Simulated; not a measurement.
Hf3O

The calculation's input:

```
crystal:
  lattice:
    - [5.5934226557, 0.0, 0.0]
    - [-2.7967113279, 4.844046114, 0.0]
    - [0.0, 0.0, 10.2698140725]
  atoms:
    - { symbol: Hf, position: [0.6655145925, 0.6687363646, 0.1242349801] }
    - { symbol: Hf, position: [0.6687363646, 0.0032217721, 0.8757650199] }
    - { symbol: Hf, position: [0.9967782279, 0.6655145925, 0.8757650199] }
    - { symbol: Hf, position: [0.3312636354, 0.9967782279, 0.1242349801] }
    - { symbol: Hf, position: [0.3344854075, 0.0032217721, 0.6242349801] }
    - { symbol: Hf, position: [0.0032217721, 0.6687363646, 0.3757650199] }
    - { symbol: Hf, position: [0.3312636354, 0.3344854075, 0.3757650199] }
    - { symbol: Hf, position: [0.6655145925, 0.9967782279, 0.3757650199] }
    - { symbol: Hf, position: [0.6687363646, 0.6655145925, 0.6242349801] }
    - { symbol: Hf, position: [0.9967782279, 0.3312636354, 0.6242349801] }
    - { symbol: Hf, position: [0.0032217721, 0.3344854075, 0.1242349801] }
    - { symbol: Hf, position: [0.3344854075, 0.3312636354, 0.8757650199] }
    - { symbol: O, position: [0.0, 0.0, 0.0] }
    - { symbol: O, position: [0.3333333333, 0.6666666667, 0.25] }
    - { symbol: O, position: [0.0, 0.0, 0.5] }
    - { symbol: O, position: [0.6666666667, 0.3333333333, 0.75] }
basis:
  ecutwfc: 420
kpoints:
  mp_grid: { grid: [6, 6, 4] }
hamiltonian:
  xc: pbe
scf:
  occupations: { method: gaussian, width: 0.1 }
  n_extra_bands: 40
output:
  forces: true
  stress: true
  eigenvalues: true
  populations: true
  dos: { projected: true, de: 0.02, nscf_kmesh: { grid: [8, 8, 5] } }
  bader: false
  write_density: true
  write_potential: true
  elf: true
  volumetric_format: npy
```

Launched as:

```sh
dft run input.yaml --threads 1 --pin off --max-ram 2560MiB --backend cpu --events-out ev --progress --plain --runs-dir out
```

Below, planes, directions and counts refer to the conventional cell (a = 5.59 Å, b = 5.59 Å, c = 10.27 Å, α = 90.00°, β = 90.00°, γ = 120.00°).

Space group P-31c; a generated structure, not necessarily the stable one.

These are results of DFT PBE, scalar-relativistic, plane waves, PAW, not measurements.

Core electrons are frozen (PAW), and the valence fields are smoothed inside the atomic spheres.

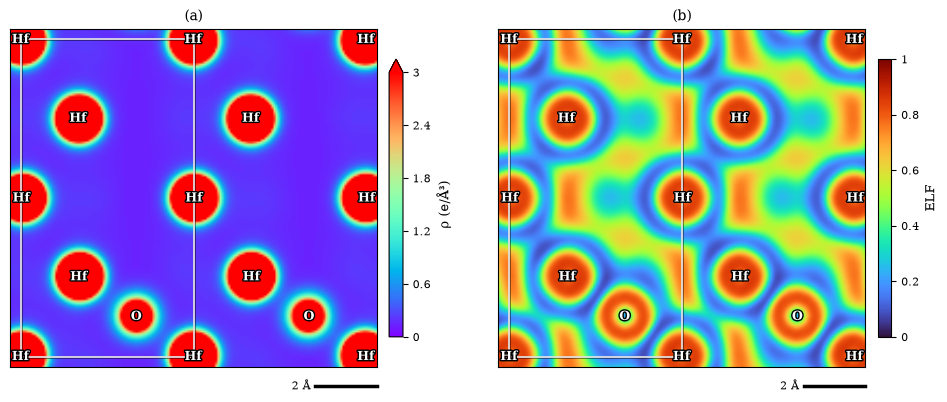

Figure 1. (a) valence charge density (pseudo); (b) electron localisation function on the (100) plane of the conventional cell.

> Interpret the plot.

Atoms in the plane: Hf and O. Hf–O (2.26 Å): ρ is about 0.45 e/Å³ halfway; the ELF peaks at about 0.80 in the valence shell of O, 0.6 Å from its nucleus, and drops to about 0.10 between the two atoms: no localised pair shows between them. Hf–Hf (3.16 Å): ρ is about 0.18 e/Å³ halfway; the ELF is about 0.15 at the midpoint; no localised pair shows between them. Hf–Hf (3.20 Å): ρ is about 0.19 e/Å³ halfway; the ELF is about 0.30 at the midpoint (no shared electron pair shows on this line). Between the atoms the lowest density in this plane is 0.13 e/Å³. The ELF has a maximum of about 0.75 in the space between the atoms, on no atom or two-centre bond. The features right at Hf lie inside the PAW spheres, where the map follows smoothed inner orbitals and isn't to be read closely.

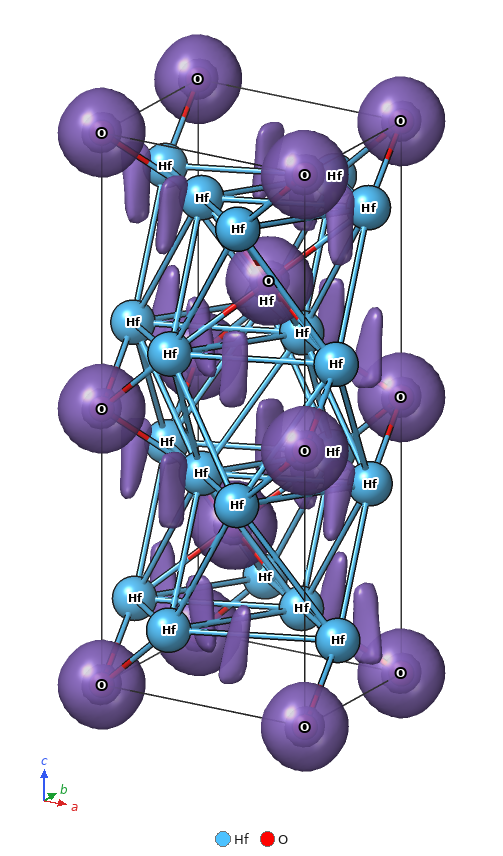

Figure 2. Isosurface of the ELF at 0.7 (purple), seen slightly off an axis. Only the valence region is drawn (cores and ρ < 0.01 e/Å³ removed). Sticks mark near contacts.

> What do the ELF domains correspond to?

The surface consists of four regions wrapped around O (the valence shell of each) and twelve pockets between the atoms, centred on no nucleus (multi-centre or interstitial), counted in one cell of 16 atoms. Regions shared between cells count once.

> Metal or insulator at this level of theory?

It has no gap at the Fermi level in this calculation.

Run time: the PBE single point behind this (16 atoms in its input) needed 5.6 min (wall time) on one thread of Arm Neoverse V2, with a peak memory of 1.7 GiB. The host was shared, and the program was a development build.
